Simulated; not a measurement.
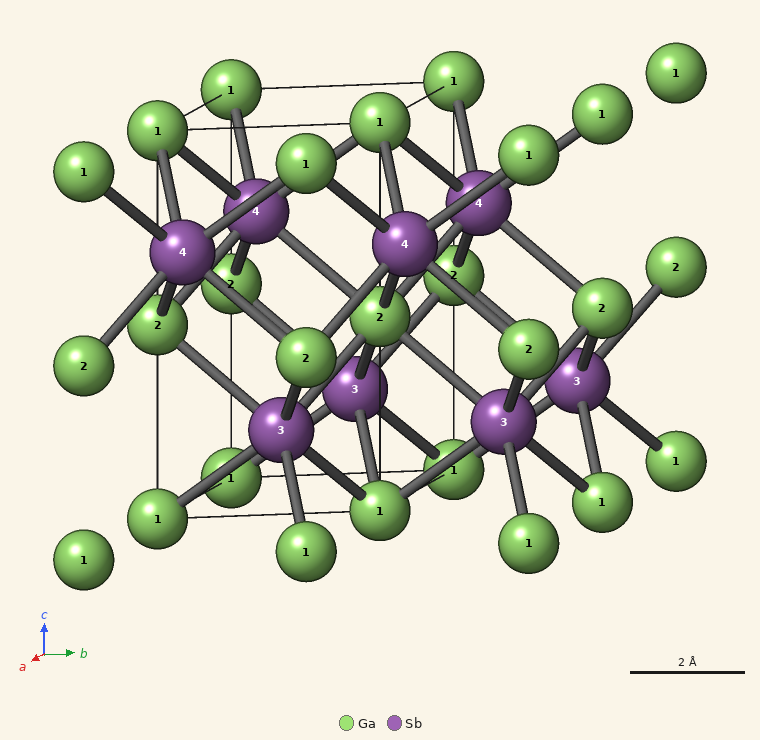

The structure (ball-and-stick view of the cell of the calculation, repeated 2 × 2 × 1, seen slightly off an axis; atoms are numbered from 1 in the order of the input). Near neighbours in the crystal (not all of them lie inside the picture): Ga has 6 Sb at 2.88 Å; Sb has 6 Ga at 2.88 Å.

**Wannier-function calculation, with input and output: GaSb**

System: GaSb (P6₃/mmc, 4 atoms in the cell).
Method: maximally localised Wannier functions of PBE bands, plane waves, PAW, no spin polarisation.

The structure was built on a prototype by a generator. The geometry comes from this level: r2SCAN. It belongs to a series of runs on one base structure; here: anion s p. Figures and captions count atoms from 1; the log counts them from 0 in places.

Output:
```
scf.n_extra_bands = 6 over 28 filled bands (N_el = 56.0): the run solves 34 bands
Engine: dft, aarch64-unknown-linux-gnu
Pseudopotentials: kind: paw
Pseudopotential: Ga, paw, valence charge 13, recommended cutoff 420 eV (normal), Ga.paw
Pseudopotential: Sb, paw, valence charge 15, recommended cutoff 420 eV (normal), Sb.paw
Functional definition: PBE
  parameter kappa = 0.804
  parameter beta = 0.06672455060314922
  exchange = pbe_x(kappa = kappa, mu = beta*pi^2/3)
  correlation = pbe_c(beta = beta)
Crystal: 4 atoms, lattice volume = 95.378 Å³
Basis set: ecut = 420 eV, 1895 PW (Γ)
Bands: 34, of which v1, the nominal top of the filled ones, is band 28 counted from 1 (27 counted from 0)
Symmetry: 24 space group operations
Space group: P63/mmc (ITA 194), of the structure as read, at distance tolerance 4.6e-5 Å
k-points: 21 of 144
Non-local potential: Ga, projectors of the file, l = 0: 2, l = 1: 2, l = 2: 3, l = 3: 1
Non-local potential: Sb, projectors of the file, l = 0: 2, l = 1: 2, l = 2: 2, l = 3: 2
PAW form: soft (Blöchl's): semilocal exchange-correlation on the pseudo side does not see the compensation charge
PAW one-centre angular grid: Ga, 590 points (default); XC on 64 Gauss nodes
PAW one-centre angular grid: Sb, 590 points (default); XC on 64 Gauss nodes
Initial density: superposition of atomic densities (neutral atoms: chi_scale 0, normalization atom), corrected by the library's trained network
Initial wavefunctions: pseudopotential atomic-orbital guess
Functional: x = pbe(κ = 0.804, μ = 0.2195149727645171), c = pbe(β = 0.06672455060314922)
SCF iter   1: F=—  HF=-20534.812909 eV  |F-HF|=—  |Δ(HF+E_count)|=         —  Δρ=1.94e-3  dr2=4.12e-3  ethr=1.77e-3  ⟨swp⟩=6.6  Hψ=2949  notcnv=0
preconditioner: auto → Resta (q_TF=auto, 2.497 Å⁻¹)  ε∞=3.8  [insulator: Δε(μ)=0.050 eV  Ē_g=13.646 eV  σ=0.020 eV  W_gap=0.55  n_scr=22 (ndim 8)  ℏωp=22.8 eV  f_vac=0.000  D(μ)=2.51/eV (n_scr^D=22)  ε∞_Penn≈3.8]
SCF iter   2: F=—  HF=-20534.810273 eV  |F-HF|=—  |Δ(HF+E_count)|=   2.64e-3  Δρ=1.14e-3  dr2=1.49e-3  ethr=7.35e-6  ⟨swp⟩=2.0  Hψ=1505  notcnv=0  defer=12
preconditioner: auto → Kerker (q_TF=auto, 2.497 Å⁻¹)  [metal: Δε(μ)=0.043 eV  Ē_g=13.638 eV  σ=0.020 eV  W_gap=0.49  n_scr=22 (ndim 8)  ℏωp=22.8 eV  f_vac=0.000  D(μ)=2.67/eV (n_scr^D=22)]
SCF iter   3: F=—  HF=-20534.810423 eV  |F-HF|=—  |Δ(HF+E_count)|=   1.50e-4  Δρ=4.70e-4  dr2=1.06e-4  ethr=2.67e-6  ⟨swp⟩=2.2  Hψ=1274  notcnv=0  defer=12
SCF iter   4: F=—  HF=-20534.810336 eV  |F-HF|=—  |Δ(HF+E_count)|=   8.71e-5  Δρ=1.60e-4  dr2=1.73e-5  ethr=1.89e-7  ⟨swp⟩=2.0  Hψ=1267  notcnv=0  defer=12
SCF iter   5: F=—  HF=-20534.810329 eV  |F-HF|=—  |Δ(HF+E_count)|=   6.34e-6  Δρ=9.97e-5  dr2=5.20e-6  ethr=3.09e-8  ⟨swp⟩=2.0  Hψ=1249  notcnv=0  defer=12
SCF iter   6: F=—  HF=-20534.810330 eV  |F-HF|=—  |Δ(HF+E_count)|=   1.09e-6  Δρ=3.17e-5  dr2=7.46e-7  ethr=9.28e-9  ⟨swp⟩=2.0  Hψ=1267  notcnv=0  defer=12
SCF iter   7: F=—  HF=-20534.810330 eV  |F-HF|=—  |Δ(HF+E_count)|=   4.41e-8  Δρ=1.21e-5  dr2=1.02e-7  ethr=1.33e-9  ⟨swp⟩=2.7  Hψ=1156  notcnv=0  defer=12
SCF iter   8: F=-20534.810330 eV  HF=-20534.810330 eV  |F-HF|=2.11e-9  |Δ(HF+E_count)|=   2.20e-8  Δρ=2.10e-6  dr2=3.68e-9  ethr=1.79e-10  ⟨swp⟩=5.4  Hψ=1766  notcnv=0
SCF 1 converged in 8 iterations: F = -20534.810330 eV  dr2 = 3.68e-9
  greatest PAW one-centre occupation: 0.996 electrons in one spin orbital (limit 2), on the Sb atom at site 3 (counted from 0), in its partial waves of l = 2
NSCF: frozen V_eff on 93 k-points
NSCF: frozen V_eff on 18 k-points
the Wannier pass solved 18 of the 72 points of its mesh, and has the states at the others by symmetry: states obtained by the crystal's operations at points that were solved too leave a residual of 2.85e-13 eV (read by the count's bands and the next), within 8.33e-6 eV
NSCF: frozen V_eff on 18 k-points
the Wannier pass solved 18 of the 72 points of its mesh, and has the states at the others by symmetry: states obtained by the crystal's operations at points that were solved too leave a residual of 2.49e-13 eV (read by the count's bands and the next), within 8.33e-6 eV
SCF converged after 8 iterations
Free energy (F): -20534.810330 eV
Harris-Foulkes:  -20534.810330 eV  (|F-HF|=2.11e-9)
Internal energy: -20534.806859 eV  (E = F + TS)
E sigma→0 (E₀):  -20534.808595 eV
Entropy (-TS):   -0.003471 eV (-0.868 meV/atom)
Fermi energy:    9.951707 eV
--- Per-component energies (eV) ---
  E_band       = -391.199896
  E_kinetic    = 644.531157
  E_local      = -6795.659221  (includes V_loc(G=0)·N_el)
  E_nonlocal   = 1570.872074
  E_hartree    = 3151.585319
  E_xc         = -415.590351
  E_vxc        = -308.951892  (∫ρ·V_xc dr)
  E_paw        = -13124.666011  (= ΣΔE_a)
  E_vpaw       = -1805.165487  (= ΣTr[D̂ρ^β])
  E_aug_tail   = -0.000236  (compensation charges beyond the density's cutoff)
  E_ewald      = -5565.879589
  E_smearing   = -0.003471  (= −TS)
  E_closure    = 0.000000  (closes the sum)
  Σ components = -20534.810330   (vs F -20534.810330, Δ=0.00e0)
--- Band table (eV; the first three rows and the last of 21) ---
  k-point 0: bands = ["-18.8819", "-18.8819", "-18.8817", "-18.8817", "-18.8677", "-18.8677", "-18.8624", "-18.8624", "-18.8594", "-18.8562", "-4.8509", "-4.8484", "-4.8484", "-4.8162", "-4.8162", "-4.8034", "-4.8034", "-4.7902", "-4.7902", "-4.7814", "-1.9678", "0.1665", "2.4089", "9.4686", "9.6645", "10.1962", "10.1962", "10.8164", "10.8164", "12.9145", "13.8513", "13.8513", "14.5841", "14.5841"]
  k-point 1: bands = ["-18.8819", "-18.8819", "-18.8818", "-18.8818", "-18.8669", "-18.8669", "-18.8631", "-18.8631", "-18.8589", "-18.8567", "-4.8435", "-4.8435", "-4.8403", "-4.8206", "-4.8206", "-4.8016", "-4.8016", "-4.7925", "-4.7925", "-4.7911", "-1.7866", "-0.4375", "3.3720", "7.4224", "10.2954", "10.2954", "10.7438", "10.7438", "11.1109", "12.6406", "13.7579", "13.7579", "14.2682", "14.2682"]
  k-point 2: bands = ["-18.8819", "-18.8819", "-18.8819", "-18.8819", "-18.8649", "-18.8649", "-18.8649", "-18.8649", "-18.8578", "-18.8578", "-4.8318", "-4.8318", "-4.8318", "-4.8318", "-4.8152", "-4.8152", "-4.7973", "-4.7973", "-4.7973", "-4.7973", "-1.2532", "-1.2532", "5.2406", "5.2406", "10.5315", "10.5315", "10.5315", "10.5315", "12.0078", "12.0078", "13.8422", "13.8422", "13.8422", "13.8422"]
  k-point 20: bands = ["-18.8761", "-18.8761", "-18.8742", "-18.8742", "-18.8693", "-18.8693", "-18.8689", "-18.8689", "-18.8499", "-18.8499", "-4.8682", "-4.8682", "-4.8443", "-4.8443", "-4.8003", "-4.8003", "-4.7940", "-4.7940", "-4.7909", "-4.7909", "1.2302", "1.2302", "3.4740", "3.4740", "5.6897", "5.6897", "9.7858", "9.7858", "9.8222", "9.8222", "11.9364", "11.9364", "16.7907", "16.7907"]
Wannier search: line search 1 of at most 3000: gauge-dependent spread (as the search counts it) 7.8829731 Å², largest recent change 1.2e0 Å² and fall left 2.5e-2 Å² against conv_tol 1.0e-8 Å², 0 stops escaped
```

File rho_z.tsv:
```
# z_ang	rho[e/angstrom^3]
# format = dft-planar-average/11
# lattice	3.981433132	-0.000000000	0.000000000
# lattice	-1.990716566	3.448022236	0.000000000
# lattice	0.000000000	0.000000000	6.947651340
# sites	4
# site	31	0.000000000	0.000000000	0.000000000
# site	31	0.000000000	0.000000000	3.473825670
# site	51	0.000000000	2.298681491	1.736912835
# site	51	1.990716566	1.149340745	5.210738505
0.000000	1.318051e0
0.144743	1.097658e0
0.289485	6.782386e-1
0.434228	3.874613e-1
0.578971	2.674673e-1
0.723714	2.341626e-1
0.868456	2.383832e-1
1.013199	2.741087e-1
1.157942	3.596543e-1
1.302685	5.245292e-1
1.447427	7.666860e-1
1.592170	1.004911e0
1.736913	1.106752e0
1.881656	1.004911e0
2.026398	7.666860e-1
2.171141	5.245292e-1
2.315884	3.596543e-1
2.460627	2.741087e-1
2.605369	2.383832e-1
2.750112	2.341626e-1
2.894855	2.674673e-1
3.039597	3.874613e-1
3.184340	6.782386e-1
3.329083	1.097658e0
3.473826	1.318051e0
3.618568	1.097658e0
3.763311	6.782386e-1
3.908054	3.874613e-1
4.052797	2.674673e-1
4.197539	2.341626e-1
4.342282	2.383832e-1
4.487025	2.741087e-1
4.631768	3.596543e-1
4.776510	5.245292e-1
4.921253	7.666860e-1
5.065996	1.004911e0
5.210739	1.106752e0
5.355481	1.004911e0
5.500224	7.666860e-1
5.644967	5.245292e-1
5.789709	3.596543e-1
5.934452	2.741087e-1
6.079195	2.383832e-1
6.223938	2.341626e-1
6.368680	2.674673e-1
6.513423	3.874613e-1
6.658166	6.782386e-1
6.802909	1.097658e0
```

File v_z.tsv:
```
# z_ang	v_es[eV]	v_tot[eV]
# format = dft-planar-average/11
# xc	pbe
# density_cutoff_ev	1680
# datasets	Ga=:simpson_from_first_knot:soft	Sb=:simpson_from_first_knot:soft
# lattice	3.981433132	-0.000000000	0.000000000
# lattice	-1.990716566	3.448022236	0.000000000
# lattice	0.000000000	0.000000000	6.947651340
# sites	4
# site	31	0.000000000	0.000000000	0.000000000
# site	31	0.000000000	0.000000000	3.473825670
# site	51	0.000000000	2.298681491	1.736912835
# site	51	1.990716566	1.149340745	5.210738505
0.000000	6.479449e0	-3.409620e0
0.144743	6.542344e0	-3.325420e0
0.289485	6.723724e0	-3.072089e0
0.434228	6.990687e0	-2.682376e0
0.578971	7.272700e0	-2.263557e0
0.723714	7.393967e0	-2.087403e0
0.868456	7.173725e0	-2.382041e0
1.013199	6.558542e0	-3.190267e0
1.157942	5.757915e0	-4.301269e0
1.302685	5.050447e0	-5.362264e0
1.447427	4.527732e0	-6.188251e0
1.592170	4.214777e0	-6.703373e0
1.736913	4.110101e0	-6.878559e0
1.881656	4.214777e0	-6.703373e0
2.026398	4.527732e0	-6.188251e0
2.171141	5.050447e0	-5.362264e0
2.315884	5.757915e0	-4.301269e0
2.460627	6.558542e0	-3.190267e0
2.605369	7.173725e0	-2.382041e0
2.750112	7.393967e0	-2.087403e0
2.894855	7.272700e0	-2.263557e0
3.039597	6.990687e0	-2.682376e0
3.184340	6.723724e0	-3.072089e0
3.329083	6.542344e0	-3.325420e0
3.473826	6.479449e0	-3.409620e0
3.618568	6.542344e0	-3.325420e0
3.763311	6.723724e0	-3.072089e0
3.908054	6.990687e0	-2.682376e0
4.052797	7.272700e0	-2.263557e0
4.197539	7.393967e0	-2.087403e0
4.342282	7.173725e0	-2.382041e0
4.487025	6.558542e0	-3.190267e0
4.631768	5.757915e0	-4.301269e0
4.776510	5.050447e0	-5.362264e0
4.921253	4.527732e0	-6.188251e0
5.065996	4.214777e0	-6.703373e0
5.210739	4.110101e0	-6.878559e0
5.355481	4.214777e0	-6.703373e0
5.500224	4.527732e0	-6.188251e0
5.644967	5.050447e0	-5.362264e0
5.789709	5.757915e0	-4.301269e0
5.934452	6.558542e0	-3.190267e0
6.079195	7.173725e0	-2.382041e0
6.223938	7.393967e0	-2.087403e0
6.368680	7.272700e0	-2.263557e0
6.513423	6.990687e0	-2.682376e0
6.658166	6.723724e0	-3.072089e0
6.802909	6.542344e0	-3.325420e0
```

File wannier.spreads.toml:
```
omega_i_ang2 = 20.639186040454803
omega_d_ang2 = 0.027048643448731133
omega_od_ang2 = 3.6916490584188266
omega_total_ang2 = 24.35788374232236
least_projectability = 0.6949531418250867
b_vectors_match_mmn = true
n_iter = 35
converged = true
rejected_fitted_steps = 0

[[wannier]]
r = [1.9907166036687687, 2.032295251244902, 5.3975473977650505]
spread = 2.7718553628485267

[[wannier]]
r = [2.755377582164826, 0.707863537716919, 5.397547480016234]
spread = 2.771855426675515

[[wannier]]
r = [1.226055693375643, 0.7078635950038572, 5.39754789638757]
spread = 2.771855596745528

[[wannier]]
r = [0.7646609255893818, 2.7401586715964683, 1.9237219709311253]
spread = 2.771855710381077

[[wannier]]
r = [0.000000000022088422195970152, 1.4157271532891977, 1.923722078249402]
spread = 2.771855748360359

[[wannier]]
r = [-0.7646608600933374, 2.740158661798191, 1.9237221206349775]
spread = 2.771855794874961

[[wannier]]
r = [-0.0000000693952145646502, 2.2986814759413474, 1.1224420974827607]
spread = 3.86337458241824

[[wannier]]
r = [1.9907163892349402, 1.1493405975559245, 4.5962681580392735]
spread = 3.863375520017726

[[curvature_check]]
after_line_search = 13
omega_tilde_before_ang2 = 5.9128298645572
krylov_steps = 41
lowest_ritz_value_ang2 = -4.1447435012735445
residual_ang2 = 2.1225783460400305e-17
settled = true
first_negative_step = 3
curvature_along_ang2 = -2.27375384653958
angle_rad = 0.8841383715547596
omega_tilde_after_ang2 = 5.213197459630885
outcome = "escaped"

[[curvature_check]]
after_line_search = 35
omega_tilde_before_ang2 = 3.7186977018675575
krylov_steps = 41
lowest_ritz_value_ang2 = 0.7694710758865142
residual_ang2 = 6.184030827454754e-9
settled = true
outcome = "no-negative-curvature"
```

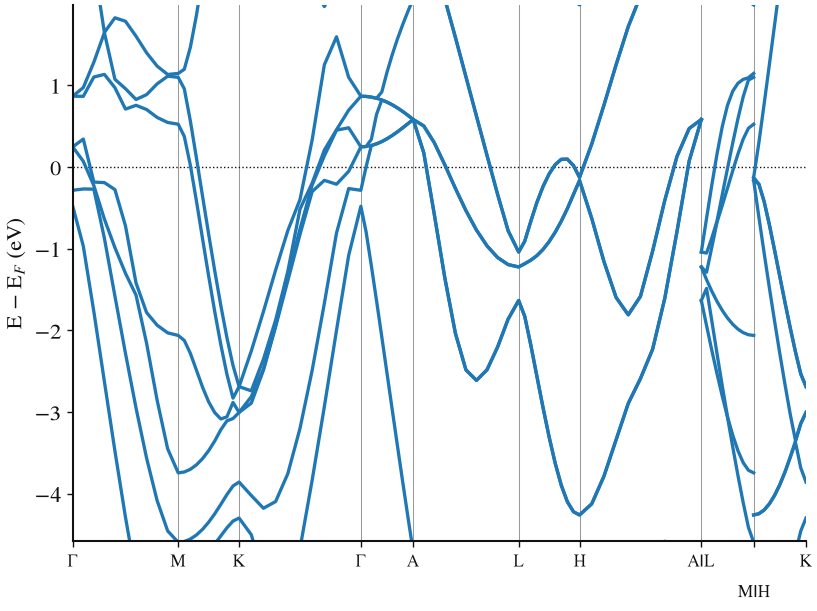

Band structure along Γ–M–K–Γ–A–L–H–A|L–M|H–K, with energies from the Fermi level. Bands cross the Fermi level: a metal at this level of theory.

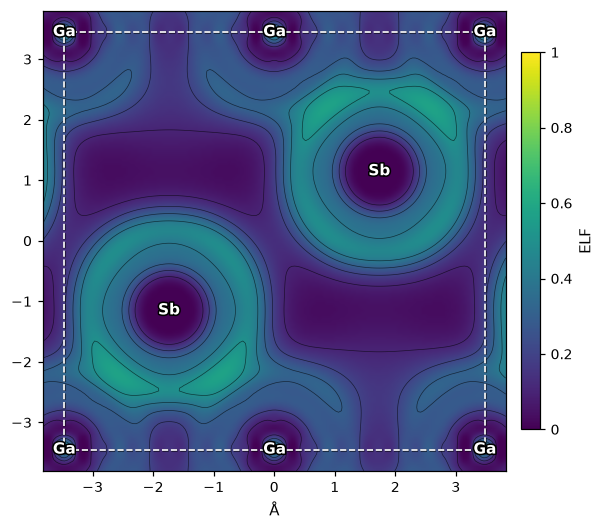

ELF on the (110) plane of the conventional cell. Atoms in the plane: Ga and Sb. Ga–Sb (2.88 Å): the ELF is about 0.55 at the midpoint. The strong features right at Ga lie inside the PAW spheres (semicore, d or f shells) and say nothing about bonding. In a PAW calculation such maps are meaningful between the atoms, not at the nuclei.

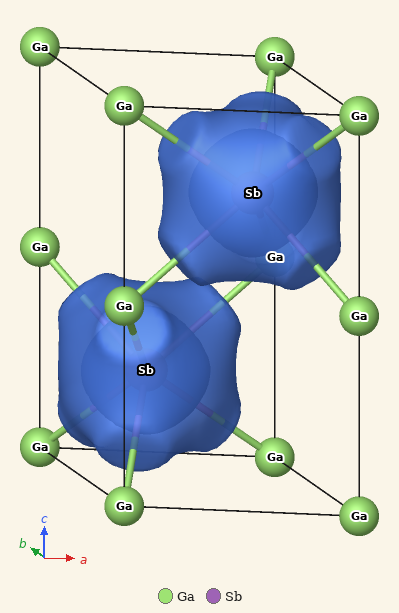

Isosurface of the electron localisation function at 0.4 (blue), seen slightly off an axis. Only the valence region is drawn (cores and ρ < 0.01 e/Å³ removed). Sticks mark near contacts. The outline is the cell set on symmetry axes. Along the contacts the grid gives the following. Ga–Sb (2.88 Å): the ELF is about 0.55 at the midpoint.

This output came from the following input.

The input:
```yaml
crystal:
  lattice:
    - [3.9814331323, 0.0, 0.0]
    - [-1.9907165661, 3.448022236, 0.0]
    - [0.0, 0.0, 6.9476513402]
  atoms:
    - { symbol: Ga, position: [0.0, 0.0, 0.0] }
    - { symbol: Ga, position: [0.0, 0.0, 0.5] }
    - { symbol: Sb, position: [0.3333333333, 0.6666666667, 0.25] }
    - { symbol: Sb, position: [0.6666666667, 0.3333333333, 0.75] }
kpoints:
  mp_grid: { grid: [6, 6, 4] }
  band_path:
    path:
      - [[0.0, 0.0, 0.0], [0.5, 4.457652254718e-17, 0.0], [0.3333333333333, 0.3333333333333, 0.0], [0.0, 0.0, 0.0], [0.0, 0.0, 0.5], [0.5, 4.457652254718e-17, 0.5], [0.3333333333333, 0.3333333333333, 0.5], [0.0, 0.0, 0.5]]
      - [[0.5, 4.457652254718e-17, 0.5], [0.5, 4.457652254718e-17, 0.0]]
      - [[0.3333333333333, 0.3333333333333, 0.5], [0.3333333333333, 0.3333333333333, 0.0]]
    npoints: 10
hamiltonian:
  xc: pbe
scf:
  occupations: { method: fermi_dirac, width: 0.02 }
  n_extra_bands: 6
output:
  forces: false
  stress: false
  eigenvalues: true
  wannier:
    kmesh: [6, 6, 2]
    projections: [{ species: Sb, l: s, shell: 5 }, { species: Sb, l: p, shell: 5 }]
    minimise: true
    write_hr: true
    conv_tol: 1.0e-08
    max_iter: 3000
  write_density: true
  write_potential: true
  elf: true
  volumetric_format: npy
```

File wannier.win:
```
! dft wannier90 interface
! projections by site (counted from 0) and shell: 2 5S, 3 5S, 2 5P, 3 5P
! states of the run's bands (counted from 1): 21-22, combinations of 23-30
! their least projectability: 0.6950
num_bands = 8
num_wann  = 8
num_iter  = 2000
conv_tol = 1e-8
conv_window = 5
guiding_centres = true
shell_list = 2 1
write_hr = true

begin unit_cell_cart
Ang
        3.981433132276415  -2.8867544417008966e-11                      0.0
      -1.9907165661132076       3.4480222360348587                      0.0
                      0.0                      0.0             6.9476513402
end unit_cell_cart

begin atoms_frac
Ga                       0.0                      0.0                      0.0
Ga                       0.0                      0.0                      0.5
Sb        0.3333333333333333       0.6666666666666667                     0.25
Sb        0.6666666666666667       0.3333333333333333                     0.75
end atoms_frac

mp_grid = 6 6 2
```

Launch command:
```bash
dft run input.yaml --threads 4 --pin off --max-ram 3686MiB --backend cpu --events-out ev --progress --plain --runs-dir out
```

Results in brief:

| quantity | value |
| --- | --- |
| outcome | converged |
| space group (tolerance 0.01 Å) | P6₃/mmc (194) |
| electrons treated | 56 |
| free energy | −20534.8103 eV |
| total spread of the Wannier functions | 24.358 Å² |
| Fermi energy | 9.952 eV |
| band gap | none (metallic) |
| hardware | 4 threads of Arm Neoverse N1, 60 GiB of memory available, shared host |
| wall time | 10 s (CPU time 37 s) |
| peak memory | 0.51 GiB |
